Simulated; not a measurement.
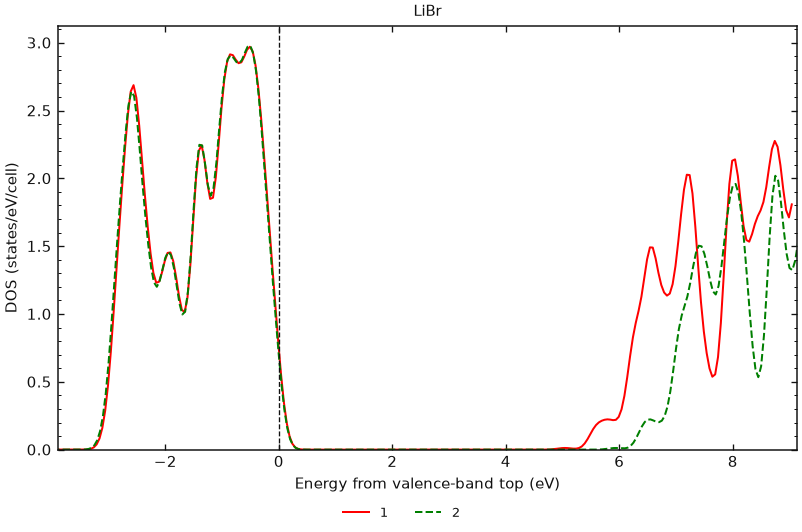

Total densities of states of LiBr, space group I4/mmm, 2 atoms in the cell, rocksalt type, biaxial (xy) strain −0.7%, by two methods on the same cell. The curves are built from the levels of the k mesh with Gaussians 0.3 eV wide, which also blur the band edges. Each is counted from its own valence-band top.

Question: Which curve is which? The methods: PBE, r2SCAN.

Answer: 1 is PBE; 2 is r2SCAN. PBE gives a gap of 5.04 eV and r2SCAN gives a gap of 5.94 eV.

Settings. PBE: DFT, PBE, plane waves, PAW, no spin polarisation, 8×8×8 k mesh, 420 eV cutoff. r2SCAN: DFT, r2SCAN, plane waves, PAW, no spin polarisation, 8×8×8 k mesh, 500 eV cutoff.

Wall-clock times with 2 atoms in the input: PBE single point, 0.66 s; r2SCAN single point, 1.5 s. They ran on 4 threads (processor not recorded). Each time covers all that its run computed. The program was a development build.
